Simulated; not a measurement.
# Single-point calculation, with input and output: Ti24O48 (part 2 of 2)

Continued. System: Ti24O48 (72 atoms in the cell). Method: DFT, HSE06, PAW, plane waves; cutoff 420 eV, 1×1×1 k-mesh, Fermi–Dirac smearing of 0.01 eV. The structure was built on a prototype by a generator.

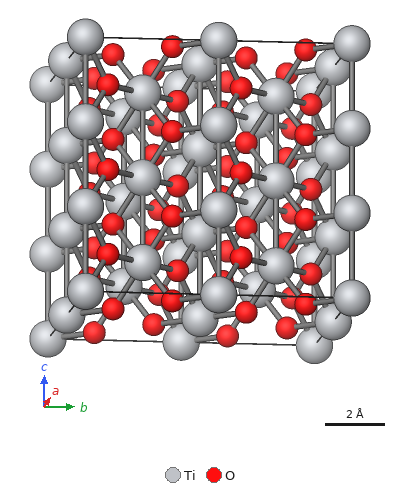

*The input geometry (ball-and-stick view of the cell of the calculation, seen at an oblique angle).*

```
hybrid outer 2: dexx = +4.122e-5 eV, tail = 2.80e-7 eV, Δε = 3.42e-3 eV (about 5.90e-5 eV left of the loop's levels), ΔF = 1.13e-3 eV/Å (tail 2.63e-4)
NSCF: frozen V_eff on 1 k-points
hybrid SCF converged: 2 outer / 14 inner (+5 warm-up), last move |dexx| = 4.12e-5 eV, tail = 2.80e-7 eV
Stability not checked: this state was not tested for a lower state beside it, because the functional holds exact exchange (a hybrid, or Hartree-Fock), whose exchange loop this test does not read (fock_operator; see scf.lower_state_search)
Free energy (F): -87309.075961 eV
Harris-Foulkes:  -87309.075961 eV  (|F-HF|=1.94e-9)
Internal energy: -87309.075961 eV  (E = F + TS)
E sigma→0 (E₀):  -87309.075961 eV
Fermi energy:    9.999210 eV
--- Per-component energies (eV) ---
  E_band       = -6011.779438
  E_kinetic    = 15012.045433
  E_local      = -36645.569429  (includes V_loc(G=0)·N_el)
  E_nonlocal   = 2223.154919
  E_hartree    = 13899.972001
  E_xc         = -4763.088744
  E_vxc        = -5980.073438  (∫ρ·V_xc dr)
  E_exx        = -1886.265749  (= α·E_x^exact, valence–valence)
  E_paw        = -31900.729601  (= ΣΔE_a)
  E_vpaw       = -4648.865200  (= ΣTr[D̂ρ^β])
  E_aug_tail   = 0.120178  (compensation charges beyond the density's cutoff)
  E_ewald      = -43243.308751
  E_core_change = -5.406187  (= ΣΔE_core)
  E_smearing   = -0.000000  (= −TS)
  E_closure    = -0.000033  (closes the sum)
  Σ components = -87309.075961   (vs F -87309.075961, Δ=0.00e0)
--- Forces (eV/Å), atoms counted from 1 ---
  atom   1  Ti    -0.00000000     0.00000000     0.00000000
  atom   2  Ti    -0.00000000     0.00000000    -0.00000000
  atom   3  Ti    -0.00000000     0.00000000    -0.00000000
  atom   4  Ti    -0.00000000     0.00000000     0.00000000
  atom   5  Ti    -0.00000000     0.00000000    -0.00000000
  atom   6  Ti    -0.00000000     0.00000000     0.00000000
  atom   7  Ti    -0.00000000     0.00000000     0.00000000
  atom   8  Ti    -0.00000000     0.00000000     0.00000000
  atom   9  Ti    -0.00000000     0.00000000     0.00000000
  atom  10  Ti    -0.00000000     0.00000000     0.00000000
  atom  11  Ti    -0.00000000     0.00000000    -0.00000000
  atom  12  Ti    -0.00000000     0.00000000     0.00000000
  atom  13  Ti    -0.00000000     0.00000000    -0.00000000
  atom  14  Ti     0.00000000    -0.00000000    -0.00000000
  atom  15  Ti    -0.00000000     0.00000000     0.00000000
  atom  16  Ti     0.00000000     0.00000000     0.00000000
  atom  17  Ti    -0.00000000    -0.00000000    -0.00000000
  atom  18  Ti    -0.00000000     0.00000000    -0.00000000
  atom  19  Ti    -0.00000000    -0.00000000     0.00000000
  atom  20  Ti    -0.00000000    -0.00000000    -0.00000000
  atom  21  Ti    -0.00000000    -0.00000000     0.00000000
  atom  22  Ti     0.00000000    -0.00000000    -0.00000000
  atom  23  Ti     0.00000000    -0.00000000    -0.00000000
  atom  24  Ti     0.00000000    -0.00000000     0.00000000
  atom  25  O      0.10056883     0.10056883    -0.00000000
  atom  26  O      0.10056883     0.10056883    -0.00000000
  atom  27  O      0.10056883     0.10056883    -0.00000000
  atom  28  O      0.10056883     0.10056883     0.00000000
  atom  29  O      0.10056883     0.10056883     0.00000000
  atom  30  O      0.10056883     0.10056883    -0.00000000
  atom  31  O      0.10056883     0.10056883     0.00000000
  atom  32  O      0.10056883     0.10056883     0.00000000
  atom  33  O      0.10056883     0.10056883     0.00000000
  atom  34  O      0.10056883     0.10056883     0.00000000
  atom  35  O      0.10056883     0.10056883     0.00000000
  atom  36  O      0.10056883     0.10056883     0.00000000
  atom  37  O     -0.10056883    -0.10056883     0.00000000
  atom  38  O     -0.10056883    -0.10056883    -0.00000000
  atom  39  O     -0.10056883    -0.10056883     0.00000000
  atom  40  O     -0.10056883    -0.10056883     0.00000000
  atom  41  O     -0.10056883    -0.10056883     0.00000000
  atom  42  O     -0.10056883    -0.10056883     0.00000000
  atom  43  O     -0.10056883    -0.10056883     0.00000000
  atom  44  O     -0.10056883    -0.10056883     0.00000000
  atom  45  O     -0.10056883    -0.10056883    -0.00000000
  atom  46  O     -0.10056883    -0.10056883    -0.00000000
  atom  47  O     -0.10056883    -0.10056883     0.00000000
  atom  48  O     -0.10056883    -0.10056883     0.00000000
  atom  49  O     -0.10056883     0.10056883    -0.00000000
  atom  50  O     -0.10056883     0.10056883     0.00000000
  atom  51  O     -0.10056883     0.10056883     0.00000000
  atom  52  O     -0.10056883     0.10056883    -0.00000000
  atom  53  O     -0.10056883     0.10056883     0.00000000
  atom  54  O     -0.10056883     0.10056883     0.00000000
  atom  55  O     -0.10056883     0.10056883     0.00000000
  atom  56  O     -0.10056883     0.10056883     0.00000000
  atom  57  O     -0.10056883     0.10056883     0.00000000
  atom  58  O     -0.10056883     0.10056883     0.00000000
  atom  59  O     -0.10056883     0.10056883     0.00000000
  atom  60  O     -0.10056883     0.10056883     0.00000000
  atom  61  O      0.10056883    -0.10056883    -0.00000000
  atom  62  O      0.10056883    -0.10056883     0.00000000
  atom  63  O      0.10056883    -0.10056883     0.00000000
  atom  64  O      0.10056883    -0.10056883     0.00000000
  atom  65  O      0.10056883    -0.10056883     0.00000000
  atom  66  O      0.10056883    -0.10056883     0.00000000
  atom  67  O      0.10056883    -0.10056883     0.00000000
  atom  68  O      0.10056883    -0.10056883    -0.00000000
  atom  69  O      0.10056883    -0.10056883     0.00000000
  atom  70  O      0.10056883    -0.10056883     0.00000000
  atom  71  O      0.10056883    -0.10056883    -0.00000000
  atom  72  O      0.10056883    -0.10056883     0.00000000
  max |Σ_I F_I| component: 1.61e-15 eV/Å
--- Band table (eV) ---
  k-point 0: bands = ["-52.9039", "-52.8944", "-52.8944", "-52.8944", "-52.8944", "-52.8943", "-52.8943", "-52.8852", "-52.8653", "-52.8653", ... 150 levels left out ..., "3.1813", "3.2700", "3.2700", "3.3279", "3.3279", "3.3279", "3.3279", "3.3279", "3.3279", "3.3279", "3.3279", "3.3322", "3.3322", "3.6071", "3.6071", "3.6071", "3.6071", "3.6071", "3.6071", "3.6071", "3.6071", "3.8639", "3.8639", "3.8639", "3.8639", "4.0017", "4.0017", "4.0769", "4.0769",
      "4.1125", "4.1125", "4.1395", "4.1395", "4.1395", "4.1395", "4.2957", "4.2957", "4.4727", "4.4727", "4.4727", "4.4727", "4.4727", "4.4727", "4.4727", "4.4727", "4.6741", "4.6741", "4.6741", "4.6741", "4.7683", "4.7683", "4.7683", "4.7683", "4.9235", "4.9235", "4.9852", "4.9852", "4.9852", "4.9852", "5.1613", "5.1613", "5.3379", "5.3379", "5.3379", "5.3379", "5.3379", "5.3379", "5.3379", "5.3379",
      "5.4485", "5.4485", "5.7822", "5.7822", "5.7822", "5.7822", "5.9262", "5.9262", "6.1115", "6.1115", "6.1115", "6.1115", "6.1165", "6.3237", "6.3237", "6.3237", "6.3237", "6.3237", "6.3237", "6.3237", "6.3237", "6.5374", "6.5374", "6.5374", "6.5374", "6.5511", "6.5511", "6.5511", "6.5511", "6.6400", "6.6400", "6.6400", "6.6400", "6.8693", "6.8693", "7.1557", "7.1557", "7.2046", "7.2046", "7.2046",
      "7.2046", "7.2068", "7.2068", "7.2068", "7.2068", "7.2068", "7.2068", "7.2068", "7.2068", "7.2813", "7.2813", "7.4817", "7.4817", "7.4817", "7.4817", "7.5504", "7.8452", "7.8452", "8.3044", "11.6968", "11.7155", "11.7155", "12.0001", "12.1163", "12.1163", "12.1163", "12.1163", "12.1163", "12.1163", "12.1163", "12.1163", "12.1904", "12.1904", "12.3053", "12.4005", "12.4005", "12.4289", "12.4289", "12.4373", "12.4373",
      "12.4373", "12.4373", "12.6690", "12.6690", "12.8617", "12.8617", "12.8617", "12.8617", "12.9719", "12.9719", "12.9719", "12.9719", "12.9757", "12.9757", "12.9757", "12.9757", "12.9854", "12.9854", "12.9854", "12.9854", "13.2017", "13.2017", "13.3145", "13.3145", "13.3145", "13.3145", "13.3145", "13.3145", "13.3145", "13.3145", "13.3437", "13.3437", "13.3437", "13.3437", "13.5884", "13.5884", "13.5884", "13.5884", "13.7872", "13.7872",
      "13.7957", "13.7957", "13.7957", "13.7957", "13.7957", "13.7957", "13.7957", "13.7957", "13.8729", "13.8729", "14.2630"]
--- Löwdin populations: 72 sites ---
  site symbol       q [e]
     0     Ti     10.4452
     1     Ti     10.4452
     2     Ti     10.4452
     3     Ti     10.4452
     4     Ti     10.4452
     5     Ti     10.4452
     6     Ti     10.4452
     7     Ti     10.4452
     8     Ti     10.4452
     9     Ti     10.4452
    10     Ti     10.4452
    11     Ti     10.4452
    12     Ti     10.4452
    13     Ti     10.4452
    14     Ti     10.4452
    15     Ti     10.4452
    16     Ti     10.4452
    17     Ti     10.4452
    18     Ti     10.4452
    19     Ti     10.4452
    20     Ti     10.4452
    21     Ti     10.4452
    22     Ti     10.4452
    23     Ti     10.4452
    24      O      6.7301
    25      O      6.7301
    26      O      6.7301
    27      O      6.7301
    28      O      6.7301
    29      O      6.7301
    30      O      6.7301
    31      O      6.7301
    32      O      6.7301
    33      O      6.7301
    34      O      6.7301
    35      O      6.7301
    36      O      6.7301
    37      O      6.7301
    38      O      6.7301
    39      O      6.7301
    40      O      6.7301
    41      O      6.7301
    42      O      6.7301
    43      O      6.7301
    44      O      6.7301
    45      O      6.7301
    46      O      6.7301
    47      O      6.7301
    48      O      6.7301
    49      O      6.7301
    50      O      6.7301
    51      O      6.7301
    52      O      6.7301
    53      O      6.7301
    54      O      6.7301
    55      O      6.7301
    56      O      6.7301
    57      O      6.7301
    58      O      6.7301
    59      O      6.7301
    60      O      6.7301
    61      O      6.7301
    62      O      6.7301
    63      O      6.7301
    64      O      6.7301
    65      O      6.7301
    66      O      6.7301
    67      O      6.7301
    68      O      6.7301
    69      O      6.7301
    70      O      6.7301
    71      O      6.7301
  spilling = 0.003939 (of n_electrons = 576.000000)
```

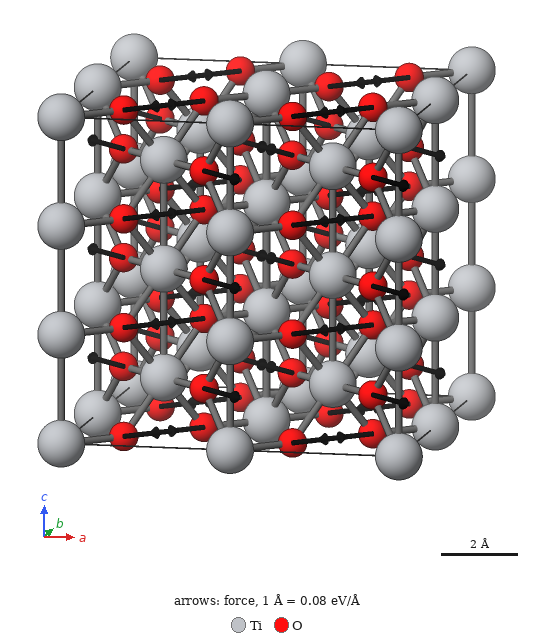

*Forces on the atoms as black arrows (ball-and-stick view of the cell of the calculation, seen slightly off an axis).*

The largest act on all 48 O atoms (0.14 eV/Å). Atoms are counted from 1 in the order of the input and aren't labelled in the picture. 

### Summary

```tsv
quantity	value
outcome	converged
space group (tolerance 0.01 Å)	P4₂/mnm (136)
electrons treated	576
free energy	−87309.0760 eV
Fermi energy	9.999 eV
largest force (length of the vector)	0.142 eV/Å
wall time	6.5 min (CPU time 41 min)
peak memory	6 GiB
```

Warnings of the run: the structure was made exactly symmetric. The k-point mesh may be coarse for a cell of this size, so the results may not be converged.

Hardware used: 7 threads of Arm Neoverse V2. The host was shared, and the program was a development build.
